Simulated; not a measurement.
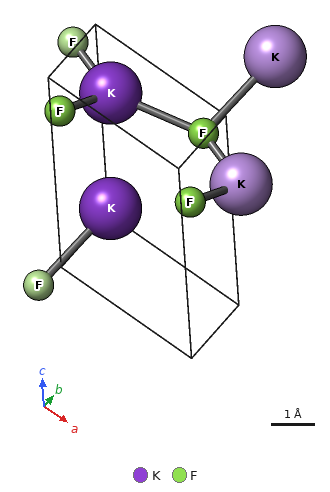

**Figure 1.** The input geometry (ball-and-stick view of the cell of the calculation, set on other vectors, seen slightly off an axis; neighbours outside the cell are drawn fainter).

## KF: geometry relaxation (part 1 of 2)

The run: geometry relaxation of KF (P1, 4 atoms in the cell). Method and program: DFT PBE, scalar-relativistic, plane waves, PAW, no spin polarisation.

The structure was made by a generator; it need not be a known phase. It belongs to a series of runs on one base structure; here: random cell without symmetry.

**What the program printed**
```
Engine: dft, x86_64-unknown-linux-gnu
Pseudopotentials: kind: paw
Pseudopotential: K, paw, valence charge 9, recommended cutoff 420 eV (normal), K.paw
Pseudopotential: F, paw, valence charge 7, recommended cutoff 420 eV (normal), F.paw
Functional definition: PBE
  parameter kappa = 0.804
  parameter beta = 0.06672455060314922
  exchange = pbe_x(kappa = kappa, mu = beta*pi^2/3)
  correlation = pbe_c(beta = beta)
Crystal: 4 atoms, lattice volume = 87.225 Å³
Basis set: ecut = 420 eV, 1699 PW (Γ), exchange–correlation on 60×80×72 points (8 copies of the dense FFT grid, shifted against one another)
Bands: 20, of which v1, the nominal top of the filled ones, is band 16 counted from 1 (15 counted from 0)
Symmetry: 1 space group operations
Space group: P1 (ITA 1), of the structure as read, at distance tolerance 4.4e-5 Å
k-points: 52 of 96 (time reversal used)
Non-local potential: K, projectors of the file, l = 0: 3, l = 1: 2, l = 2: 2
Non-local potential: F, projectors of the file, l = 0: 2, l = 1: 2, l = 2: 1
PAW form: soft (Blöchl's): semilocal exchange-correlation on the pseudo side does not see the compensation charge
PAW one-centre angular grid: K, 110 points (default); XC on 64 Gauss nodes
PAW one-centre angular grid: F, 110 points (default); XC on 64 Gauss nodes
Initial density: superposition of atomic densities (neutral atoms: chi_scale 0, normalization atom), corrected by the library's trained network
Initial wavefunctions: pseudopotential atomic-orbital guess
Functional: x = pbe(κ = 0.804, μ = 0.2195149727645171), c = pbe(β = 0.06672455060314922)
SCF iter   1: F=—  HF=-4692.571520 eV  |F-HF|=—  |Δ(HF+E_count)|=         —  Δρ=4.61e-3  dr2=1.05e-2  ethr=1.77e-3  ⟨swp⟩=6.4  Hψ=5878  notcnv=0
preconditioner: auto → none  [insulator: Δε(μ)=2.697 eV  Ē_g=14.983 eV  σ=0.100 eV  W_gap=1.00  n_scr=14 (ndim 8)  ℏωp=21.0 eV  f_vac=0.293  D(μ)=0.00/eV (n_scr^D=0)  ε∞_Penn≈3.0]
SCF iter   2: F=—  HF=-4692.570866 eV  |F-HF|=—  |Δ(HF+E_count)|=   6.53e-4  Δρ=1.98e-3  dr2=1.51e-3  ethr=3.27e-5  ⟨swp⟩=2.0  Hψ=2040  notcnv=0
SCF iter   3: F=—  HF=-4692.571673 eV  |F-HF|=—  |Δ(HF+E_count)|=   8.07e-4  Δρ=1.18e-3  dr2=7.50e-4  ethr=4.72e-6  ⟨swp⟩=2.0  Hψ=1722  notcnv=0
SCF iter   4: F=—  HF=-4692.571713 eV  |F-HF|=—  |Δ(HF+E_count)|=   3.98e-5  Δρ=3.46e-4  dr2=5.72e-5  ethr=2.34e-6  ⟨swp⟩=2.0  Hψ=1716  notcnv=0
SCF iter   5: F=—  HF=-4692.571752 eV  |F-HF|=—  |Δ(HF+E_count)|=   3.86e-5  Δρ=7.10e-5  dr2=2.13e-6  ethr=1.79e-7  ⟨swp⟩=2.0  Hψ=1716  notcnv=0
SCF iter   6: F=—  HF=-4692.571755 eV  |F-HF|=—  |Δ(HF+E_count)|=   3.36e-6  Δρ=3.87e-5  dr2=9.52e-7  ethr=6.67e-9  ⟨swp⟩=2.0  Hψ=1768  notcnv=0
SCF iter   7: F=-4692.571755 eV  HF=-4692.571755 eV  |F-HF|=3.86e-8  |Δ(HF+E_count)|=   1.04e-7  Δρ=7.42e-6  dr2=1.78e-8  ethr=3.13e-10  ⟨swp⟩=3.2  Hψ=4755  notcnv=0
SCF 1 converged in 7 iterations: F = -4692.571755 eV  dr2 = 1.78e-8
  greatest PAW one-centre occupation: 0.988 electrons in one spin orbital (limit 2), on the K atom at site 0 (counted from 0), in its partial waves of l = 0
relax step   1: F+E_penalty+E_count = -4692.57175516 eV  Δ(F+E_penalty+E_count) = +0.000e0 eV  max|allowed force component| = 1.058e1 eV/Å  Δτ_max = 0.0000 Å  P = +17.649 GPa  Ω = 87.225 Å³  (7 SCF iters, dr2 threshold 1.00e-7 eV, accepted)
Crystal: 4 atoms, lattice volume = 92.644 Å³
Basis set: ecut = 420 eV, 1803 PW (Γ), exchange–correlation on 60×80×72 points (8 copies of the dense FFT grid, shifted against one another)
Initial density: handed on by an earlier stage of this run
Initial wavefunctions: those handed on with the density
iter 1 solved again at ethr=1.49e-3 eV; its pass at ethr=3.10e-3 eV (dr2=4.78e-1 eV) is discarded
SCF iter   1: F=—  HF=-4695.065666 eV  |F-HF|=—  |Δ(HF+E_count)|=         —  Δρ=2.54e-2  dr2=4.78e-1  ethr=1.49e-3  ⟨swp⟩=1.0  Hψ=6952  notcnv=0
preconditioner: auto → none  [insulator: Δε(μ)=3.625 eV  Ē_g=15.018 eV  σ=0.100 eV  W_gap=1.00  n_scr=14 (ndim 8)  ℏωp=20.4 eV  f_vac=0.300  D(μ)=0.00/eV (n_scr^D=0)  ε∞_Penn≈2.8]
SCF iter   2: F=—  HF=-4694.881124 eV  |F-HF|=—  |Δ(HF+E_count)|=   1.85e-1  Δρ=9.26e-3  dr2=2.22e-2  ethr=1.49e-3  ⟨swp⟩=2.1  Hψ=1730  notcnv=0
SCF iter   3: F=—  HF=-4694.879600 eV  |F-HF|=—  |Δ(HF+E_count)|=   1.52e-3  Δρ=3.65e-3  dr2=2.52e-3  ethr=6.94e-5  ⟨swp⟩=2.0  Hψ=1430  notcnv=0
SCF iter   4: F=—  HF=-4694.880548 eV  |F-HF|=—  |Δ(HF+E_count)|=   9.48e-4  Δρ=8.33e-4  dr2=1.72e-4  ethr=7.88e-6  ⟨swp⟩=2.7  Hψ=1776  notcnv=0
SCF iter   5: F=—  HF=-4694.880611 eV  |F-HF|=—  |Δ(HF+E_count)|=   6.37e-5  Δρ=4.48e-4  dr2=1.20e-4  ethr=5.36e-7  ⟨swp⟩=2.0  Hψ=1768  notcnv=0
SCF iter   6: F=—  HF=-4694.880582 eV  |F-HF|=—  |Δ(HF+E_count)|=   2.98e-5  Δρ=5.79e-5  dr2=1.05e-6  ethr=3.74e-7  ⟨swp⟩=2.0  Hψ=1768  notcnv=0
SCF iter   7: F=-4694.880582 eV  HF=-4694.880582 eV  |F-HF|=2.45e-8  |Δ(HF+E_count)|=   1.40e-7  Δρ=1.48e-5  dr2=6.18e-8  ethr=1.25e-9  ⟨swp⟩=6.0  Hψ=4857  notcnv=0
SCF 2 converged in 7 iterations: F = -4694.880582 eV  dr2 = 6.18e-8
[... from here on the iterations of each SCF are left out, up to the last one ...]
relax step   2: F+E_penalty+E_count = -4694.88058171 eV  Δ(F+E_penalty+E_count) = -2.309e0 eV  max|allowed force component| = 4.191e0 eV/Å  Δτ_max = 0.1982 Å  P = +7.492 GPa  Ω = 92.644 Å³  energy of the carried Pulay correction = -8.341e-3 eV  (7 SCF iters, dr2 threshold 4.00e-7 eV, accepted)
Crystal: 4 atoms, lattice volume = 94.913 Å³
Basis set: ecut = 420 eV, 1849 PW (Γ), exchange–correlation on 60×80×72 points (8 copies of the dense FFT grid, shifted against one another)
preconditioner: auto → none  [insulator: Δε(μ)=3.858 eV  Ē_g=15.080 eV  σ=0.100 eV  W_gap=1.00  n_scr=14 (ndim 8)  ℏωp=20.2 eV  f_vac=0.286  D(μ)=0.00/eV (n_scr^D=0)  ε∞_Penn≈2.8]
SCF 3 converged in 7 iterations: F = -4695.826314 eV  dr2 = 3.97e-7
relax step   3: F+E_penalty+E_count = -4695.82631353 eV  Δ(F+E_penalty+E_count) = -9.457e-1 eV  max|allowed force component| = 1.327e0 eV/Å  Δτ_max = 0.1936 Å  P = +2.676 GPa  Ω = 94.913 Å³  energy of the carried Pulay correction = -1.169e-2 eV  (7 SCF iters, dr2 threshold 4.00e-7 eV, accepted)
Crystal: 4 atoms, lattice volume = 91.387 Å³
Basis set: ecut = 420 eV, 1797 PW (Γ), exchange–correlation on 60×80×72 points (8 copies of the dense FFT grid, shifted against one another)
preconditioner: auto → none  [insulator: Δε(μ)=4.130 eV  Ē_g=15.245 eV  σ=0.100 eV  W_gap=1.00  n_scr=14 (ndim 8)  ℏωp=20.6 eV  f_vac=0.248  D(μ)=0.00/eV (n_scr^D=0)  ε∞_Penn≈2.8]
SCF 4 converged in 7 iterations: F = -4696.298483 eV  dr2 = 2.60e-7
relax step   4: F+E_penalty+E_count = -4696.29848323 eV  Δ(F+E_penalty+E_count) = -4.722e-1 eV  max|allowed force component| = 8.434e-1 eV/Å  Δτ_max = 0.2000 Å  P = +1.314 GPa  Ω = 91.387 Å³  energy of the carried Pulay correction = -6.450e-3 eV  (7 SCF iters, dr2 threshold 4.00e-7 eV, accepted)
Crystal: 4 atoms, lattice volume = 88.306 Å³
Basis set: ecut = 420 eV, 1723 PW (Γ), exchange–correlation on 60×80×72 points (8 copies of the dense FFT grid, shifted against one another)
preconditioner: auto → none  [insulator: Δε(μ)=4.585 eV  Ē_g=15.476 eV  σ=0.100 eV  W_gap=1.00  n_scr=16 (ndim 8)  ℏωp=20.9 eV  f_vac=0.212  D(μ)=0.00/eV (n_scr^D=0)  ε∞_Penn≈2.8]
SCF 5 converged in 7 iterations: F = -4696.648609 eV  dr2 = 1.97e-7
relax step   5: F+E_penalty+E_count = -4696.64860939 eV  Δ(F+E_penalty+E_count) = -3.501e-1 eV  max|allowed force component| = 5.387e-1 eV/Å  Δτ_max = 0.1995 Å  P = +0.024 GPa  Ω = 88.306 Å³  energy of the carried Pulay correction = -1.706e-3 eV  (7 SCF iters, dr2 threshold 4.00e-7 eV, accepted)
Crystal: 4 atoms, lattice volume = 84.401 Å³
Basis set: ecut = 420 eV, 1643 PW (Γ), exchange–correlation on 60×80×72 points (8 copies of the dense FFT grid, shifted against one another)
preconditioner: auto → none  [insulator: Δε(μ)=4.920 eV  Ē_g=15.712 eV  σ=0.100 eV  W_gap=1.00  n_scr=16 (ndim 8)  ℏωp=21.4 eV  f_vac=0.171  D(μ)=0.00/eV (n_scr^D=0)  ε∞_Penn≈2.9]
SCF 6 converged in 7 iterations: F = -4696.872590 eV  dr2 = 2.02e-7
relax step   6: F+E_penalty+E_count = -4696.87259044 eV  Δ(F+E_penalty+E_count) = -2.240e-1 eV  max|allowed force component| = 3.966e-1 eV/Å  Δτ_max = 0.1952 Å  P = -0.292 GPa  Ω = 84.401 Å³  energy of the carried Pulay correction = +4.554e-3 eV  (7 SCF iters, dr2 threshold 4.00e-7 eV, accepted)
Crystal: 4 atoms, lattice volume = 81.228 Å³
Basis set: ecut = 420 eV, 1587 PW (Γ), exchange–correlation on 60×80×72 points (8 copies of the dense FFT grid, shifted against one another)
preconditioner: auto → none  [insulator: Δε(μ)=5.210 eV  Ē_g=15.896 eV  σ=0.100 eV  W_gap=1.00  n_scr=16 (ndim 8)  ℏωp=21.8 eV  f_vac=0.139  D(μ)=0.00/eV (n_scr^D=0)  ε∞_Penn≈2.9]
SCF 7 converged in 7 iterations: F = -4697.022789 eV  dr2 = 1.15e-7
relax step   7: F+E_penalty+E_count = -4697.02278868 eV  Δ(F+E_penalty+E_count) = -1.502e-1 eV  max|allowed force component| = 3.110e-1 eV/Å  Δτ_max = 0.2000 Å  P = -0.276 GPa  Ω = 81.228 Å³  energy of the carried Pulay correction = +9.854e-3 eV  (7 SCF iters, dr2 threshold 4.00e-7 eV, accepted)
Crystal: 4 atoms, lattice volume = 79.049 Å³
Basis set: ecut = 420 eV, 1541 PW (Γ), exchange–correlation on 60×80×72 points (8 copies of the dense FFT grid, shifted against one another)
preconditioner: auto → none  [insulator: Δε(μ)=5.456 eV  Ē_g=16.038 eV  σ=0.100 eV  W_gap=1.00  n_scr=16 (ndim 8)  ℏωp=22.1 eV  f_vac=0.120  D(μ)=0.00/eV (n_scr^D=0)  ε∞_Penn≈2.9]
SCF 8 converged in 7 iterations: F = -4697.133368 eV  dr2 = 1.06e-7
relax step   8: F+E_penalty+E_count = -4697.13336776 eV  Δ(F+E_penalty+E_count) = -1.106e-1 eV  max|allowed force component| = 1.552e-1 eV/Å  Δτ_max = 0.2000 Å  P = -0.070 GPa  Ω = 79.049 Å³  energy of the carried Pulay correction = +1.361e-2 eV  (7 SCF iters, dr2 threshold 4.00e-7 eV, accepted)
Crystal: 4 atoms, lattice volume = 79.126 Å³
Basis set: ecut = 420 eV, 1533 PW (Γ), exchange–correlation on 60×80×72 points (8 copies of the dense FFT grid, shifted against one another)
preconditioner: auto → none  [insulator: Δε(μ)=5.637 eV  Ē_g=16.110 eV  σ=0.100 eV  W_gap=1.00  n_scr=16 (ndim 8)  ℏωp=22.1 eV  f_vac=0.131  D(μ)=0.00/eV (n_scr^D=0)  ε∞_Penn≈2.9]
SCF 9 converged in 7 iterations: F = -4697.185682 eV  dr2 = 9.03e-8
relax step   9: F+E_penalty+E_count = -4697.18568240 eV  Δ(F+E_penalty+E_count) = -5.231e-2 eV  max|allowed force component| = 2.035e-2 eV/Å  Δτ_max = 0.1432 Å  P = +0.073 GPa  Ω = 79.126 Å³  energy of the carried Pulay correction = +1.348e-2 eV  (7 SCF iters, dr2 threshold 4.00e-7 eV, accepted)
Crystal: 4 atoms, lattice volume = 79.173 Å³
Basis set: ecut = 420 eV, 1545 PW (Γ), exchange–correlation on 60×80×72 points (8 copies of the dense FFT grid, shifted against one another)
preconditioner: auto → none  [insulator: Δε(μ)=5.663 eV  Ē_g=16.126 eV  σ=0.100 eV  W_gap=1.00  n_scr=16 (ndim 8)  ℏωp=22.1 eV  f_vac=0.138  D(μ)=0.00/eV (n_scr^D=0)  ε∞_Penn≈2.9]
SCF 10 converged in 6 iterations: F = -4697.214373 eV  dr2 = 2.18e-7
relax step  10: F+E_penalty+E_count = -4697.21437251 eV  Δ(F+E_penalty+E_count) = -2.869e-2 eV  max|allowed force component| = 3.423e-2 eV/Å  Δτ_max = 0.0601 Å  P = -0.211 GPa  Ω = 79.173 Å³  energy of the carried Pulay correction = +1.340e-2 eV  (6 SCF iters, dr2 threshold 4.00e-7 eV, accepted)
Crystal: 4 atoms, lattice volume = 77.803 Å³
Basis set: ecut = 420 eV, 1523 PW (Γ), exchange–correlation on 60×80×72 points (8 copies of the dense FFT grid, shifted against one another)
preconditioner: auto → none  [insulator: Δε(μ)=5.671 eV  Ē_g=16.169 eV  σ=0.100 eV  W_gap=1.00  n_scr=16 (ndim 8)  ℏωp=22.3 eV  f_vac=0.129  D(μ)=0.00/eV (n_scr^D=0)  ε∞_Penn≈2.9]
SCF 11 converged in 6 iterations: F = -4697.252235 eV  dr2 = 8.65e-8
relax step  11: F+E_penalty+E_count = -4697.25223486 eV  Δ(F+E_penalty+E_count) = -3.786e-2 eV  max|allowed force component| = 2.811e-2 eV/Å  Δτ_max = 0.0729 Å  P = -0.336 GPa  Ω = 77.803 Å³  energy of the carried Pulay correction = +1.580e-2 eV  (6 SCF iters, dr2 threshold 4.00e-7 eV, accepted)
Crystal: 4 atoms, lattice volume = 75.390 Å³
Basis set: ecut = 420 eV, 1457 PW (Γ), exchange–correlation on 60×80×72 points (8 copies of the dense FFT grid, shifted against one another)
preconditioner: auto → none  [insulator: Δε(μ)=5.800 eV  Ē_g=16.272 eV  σ=0.100 eV  W_gap=1.00  n_scr=16 (ndim 8)  ℏωp=22.6 eV  f_vac=0.118  D(μ)=0.00/eV (n_scr^D=0)  ε∞_Penn≈2.9]
SCF 12 converged in 6 iterations: F = -4697.259581 eV  dr2 = 1.22e-7
relax step  12: F+E_penalty+E_count = -4697.25958101 eV  Δ(F+E_penalty+E_count) = -7.346e-3 eV  max|allowed force component| = 7.926e-2 eV/Å  Δτ_max = 0.0671 Å  P = +0.677 GPa  Ω = 75.390 Å³  energy of the carried Pulay correction = +2.015e-2 eV  (6 SCF iters, dr2 threshold 4.00e-7 eV, accepted)
Crystal: 4 atoms, lattice volume = 76.714 Å³
Basis set: ecut = 420 eV, 1475 PW (Γ), exchange–correlation on 60×80×72 points (8 copies of the dense FFT grid, shifted against one another)
preconditioner: auto → none  [insulator: Δε(μ)=5.867 eV  Ē_g=16.275 eV  σ=0.100 eV  W_gap=1.00  n_scr=16 (ndim 8)  ℏωp=22.4 eV  f_vac=0.128  D(μ)=0.00/eV (n_scr^D=0)  ε∞_Penn≈2.9]
SCF 13 converged in 6 iterations: F = -4697.268492 eV  dr2 = 6.63e-8
relax step  13: F+E_penalty+E_count = -4697.26849200 eV  Δ(F+E_penalty+E_count) = -8.911e-3 eV  max|allowed force component| = 5.391e-3 eV/Å  Δτ_max = 0.0360 Å  P = +0.053 GPa  Ω = 76.714 Å³  energy of the carried Pulay correction = +1.775e-2 eV  (6 SCF iters, dr2 threshold 4.00e-7 eV, accepted)
Basis set: ecut = 420 eV, 1475 PW (Γ), exchange–correlation on 54×72×72 points (8 copies of the dense FFT grid, shifted against one another)
Initial wavefunctions: pseudopotential atomic-orbital guess (no wavefunctions were taken with the density)
preconditioner: auto → none  [insulator: Δε(μ)=5.825 eV  Ē_g=16.259 eV  σ=0.100 eV  W_gap=1.00  n_scr=16 (ndim 8)  ℏωp=22.4 eV  f_vac=0.126  D(μ)=0.00/eV (n_scr^D=0)  ε∞_Penn≈2.9]
SCF 14 converged in 6 iterations: F = -4697.315482 eV  dr2 = 6.35e-10
relax step  14: F+E_penalty+E_count = -4697.31548217 eV  Δ(F+E_penalty+E_count) = -4.699e-2 eV  max|allowed force component| = 5.345e-3 eV/Å  Δτ_max = 0.0000 Å  P = +0.776 GPa  Ω = 76.714 Å³  stress off target by 2.34e0 GPa  SCF on the basis re-selected at this cell (its energy is not comparable with the rows above)  (6 SCF iters)
basis re-selected at this cell: Δ(F+E_penalty+E_count) = -4.699e-2 eV, ΔP = +0.723 GPa vs the last step (what re-selecting the basis moved, of the pressure what is left beyond the Pulay correction that the steps carried, after the strain that the cell walked since its last selection, with what the two solves' SCF thresholds leave and, on support functions, any second-order correction that the steps lacked; it is no measure of the basis error at this ecutwfc). The dense FFT grid was sized anew with the basis: this SCF ran on 27×36×36 points, the steps before it on 30×40×36, so part of this shift can come from that change (see relax.cell in the input reference). This SCF's stress stands 2.34e0 GPa from its target on what of the cell is left free (relax.cell.stress_tol is 4.00e-1 GPa) and its largest allowed force component is 5.35e-3 eV/Å (relax.f_tol is 4.00e-2 eV/Å): not within both, so this SCF does not close the relaxation
Crystal: 4 atoms, lattice volume = 77.691 Å³
Basis set: ecut = 420 eV, 1515 PW (Γ), exchange–correlation on 54×72×72 points (8 copies of the dense FFT grid, shifted against one another)
preconditioner: auto → none  [insulator: Δε(μ)=5.785 eV  Ē_g=16.247 eV  σ=0.100 eV  W_gap=1.00  n_scr=16 (ndim 8)  ℏωp=22.3 eV  f_vac=0.134  D(μ)=0.00/eV (n_scr^D=0)  ε∞_Penn≈2.9]
SCF 15 converged in 6 iterations: F = -4697.341571 eV  dr2 = 2.75e-8
relax step  15: F+E_penalty+E_count = -4697.34157065 eV  Δ(F+E_penalty+E_count) = -2.609e-2 eV  max|allowed force component| = 1.657e-3 eV/Å  Δτ_max = 0.0232 Å  P = +0.467 GPa  Ω = 77.691 Å³  energy of the carried Pulay correction = -1.871e-3 eV  (6 SCF iters, dr2 threshold 4.00e-7 eV, accepted)
Crystal: 4 atoms, lattice volume = 78.866 Å³
Basis set: ecut = 420 eV, 1539 PW (Γ), exchange–correlation on 54×72×72 points (8 copies of the dense FFT grid, shifted against one another)
preconditioner: auto → none  [insulator: Δε(μ)=5.720 eV  Ē_g=16.203 eV  σ=0.100 eV  W_gap=1.00  n_scr=16 (ndim 8)  ℏωp=22.1 eV  f_vac=0.139  D(μ)=0.00/eV (n_scr^D=0)  ε∞_Penn≈2.9]
SCF 16 converged in 5 iterations: F = -4697.343591 eV  dr2 = 2.23e-7
relax step  16: F+E_penalty+E_count = -4697.34359097 eV  Δ(F+E_penalty+E_count) = -2.020e-3 eV  max|allowed force component| = 1.416e-3 eV/Å  Δτ_max = 0.0097 Å  P = -0.067 GPa  Ω = 78.866 Å³  energy of the carried Pulay correction = -4.066e-3 eV  (5 SCF iters, dr2 threshold 4.00e-7 eV, accepted)
Basis set: ecut = 420 eV, 1539 PW (Γ), exchange–correlation on 50×72×72 points (8 copies of the dense FFT grid, shifted against one another)
preconditioner: auto → none  [insulator: Δε(μ)=5.681 eV  Ē_g=16.185 eV  σ=0.100 eV  W_gap=1.00  n_scr=16 (ndim 8)  ℏωp=22.1 eV  f_vac=0.139  D(μ)=0.00/eV (n_scr^D=0)  ε∞_Penn≈2.9]
SCF 17 converged in 6 iterations: F = -4697.354529 eV  dr2 = 3.49e-11
relax step  17: F+E_penalty+E_count = -4697.35452926 eV  Δ(F+E_penalty+E_count) = -1.094e-2 eV  max|allowed force component| = 1.668e-3 eV/Å  Δτ_max = 0.0000 Å  P = +0.171 GPa  Ω = 78.866 Å³  stress off target by 5.21e-1 GPa  SCF on the basis re-selected at this cell (its energy is not comparable with the rows above)  (6 SCF iters)
basis re-selected at this cell: Δ(F+E_penalty+E_count) = -1.094e-2 eV, ΔP = +0.238 GPa vs the last step (what re-selecting the basis moved, of the pressure what is left beyond the Pulay correction that the steps carried, after the strain that the cell walked since its last selection, with what the two solves' SCF thresholds leave and, on support functions, any second-order correction that the steps lacked; it is no measure of the basis error at this ecutwfc). The dense FFT grid was sized anew with the basis: this SCF ran on 25×36×36 points, the steps before it on 27×36×36, so part of this shift can come from that change (see relax.cell in the input reference). This SCF's stress stands 5.21e-1 GPa from its target on what of the cell is left free (relax.cell.stress_tol is 4.00e-1 GPa) and its largest allowed force component is 1.67e-3 eV/Å (relax.f_tol is 4.00e-2 eV/Å): not within both, so this SCF does not close the relaxation
Crystal: 4 atoms, lattice volume = 79.263 Å³
Basis set: ecut = 420 eV, 1547 PW (Γ), exchange–correlation on 50×72×72 points (8 copies of the dense FFT grid, shifted against one another)
preconditioner: auto → none  [insulator: Δε(μ)=5.668 eV  Ē_g=16.175 eV  σ=0.100 eV  W_gap=1.00  n_scr=16 (ndim 8)  ℏωp=22.1 eV  f_vac=0.142  D(μ)=0.00/eV (n_scr^D=0)  ε∞_Penn≈2.9]
SCF 18 converged in 5 iterations: F = -4697.355635 eV  dr2 = 1.25e-7
relax step  18: F+E_penalty+E_count = -4697.35563516 eV  Δ(F+E_penalty+E_count) = -1.106e-3 eV  max|allowed force component| = 4.351e-4 eV/Å  Δτ_max = 0.0061 Å  P = +0.035 GPa  Ω = 79.263 Å³  energy of the carried Pulay correction = -7.661e-4 eV  (5 SCF iters, dr2 threshold 4.00e-7 eV, accepted)
iter 1 solved again at ethr=3.84e-7 eV; its pass at ethr=3.10e-3 eV (dr2=1.23e-4 eV) is discarded
SCF iter   1: F=—  HF=-4697.356516 eV  |F-HF|=—  |Δ(HF+E_count)|=         —  Δρ=8.30e-5  dr2=7.01e-7  ethr=3.84e-7  ⟨swp⟩=3.0  Hψ=7351  notcnv=0
preconditioner: auto → none  [insulator: Δε(μ)=5.654 eV  Ē_g=16.169 eV  σ=0.100 eV  W_gap=1.00  n_scr=16 (ndim 8)  ℏωp=22.1 eV  f_vac=0.142  D(μ)=0.00/eV (n_scr^D=0)  ε∞_Penn≈2.9]
SCF iter   2: F=—  HF=-4697.356611 eV  |F-HF|=—  |Δ(HF+E_count)|=   9.53e-5  Δρ=3.90e-5  dr2=1.65e-7  ethr=2.19e-9  ⟨swp⟩=2.0  Hψ=1872  notcnv=0
SCF iter   3: F=—  HF=-4697.356617 eV  |F-HF|=—  |Δ(HF+E_count)|=   6.22e-6  Δρ=1.45e-5  dr2=8.27e-8  ethr=5.14e-10  ⟨swp⟩=2.0  Hψ=1768  notcnv=0
SCF iter   4: F=—  HF=-4697.356617 eV  |F-HF|=—  |Δ(HF+E_count)|=   1.61e-7  Δρ=3.20e-6  dr2=3.89e-9  ethr=2.59e-10  ⟨swp⟩=2.0  Hψ=1768  notcnv=0
SCF iter   5: F=-4697.356617 eV  HF=-4697.356617 eV  |F-HF|=7.96e-10  |Δ(HF+E_count)|=   4.39e-9  Δρ=8.88e-7  dr2=1.77e-10  ethr=8.00e-12  ⟨swp⟩=4.1  Hψ=3331  notcnv=0
SCF 19 converged in 5 iterations: F = -4697.356617 eV  dr2 = 1.77e-10
relax step  19: F+E_penalty+E_count = -4697.35661743 eV  Δ(F+E_penalty+E_count) = -9.823e-4 eV  max|allowed force component| = 4.798e-4 eV/Å  Δτ_max = 0.0000 Å  P = +0.045 GPa  Ω = 79.263 Å³  stress off target by 1.66e-1 GPa  SCF on the basis re-selected at this cell (its energy is not comparable with the rows above)  (5 SCF iters)
```

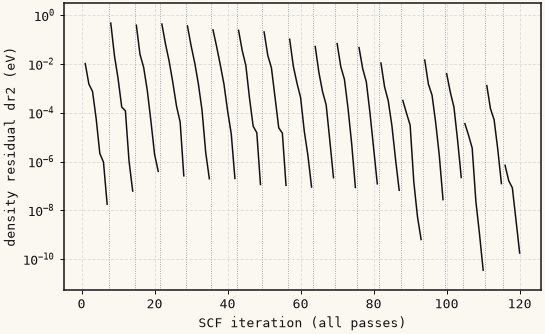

**Figure 2.** Convergence of the self-consistent field: density residual dr2 against the SCF iteration. The dotted lines part the SCF passes of the relaxation: geometry steps, rejected trials and re-solves on a re-selected basis. The 19 passes take 5 to 7 iterations each, 120 in all.

The PBE cell relaxation behind this (4 atoms in its input) took 76 s of wall time on one thread of Intel Xeon 6975P-C (Granite Rapids), with a peak memory of 0.47 GiB. The command was `dft run input.yaml --threads 1 --pin off --max-ram 2560MiB --backend cpu --events-out ev --progress --plain --runs-dir out`. The host was shared, so the time is rough. The program was a development build.
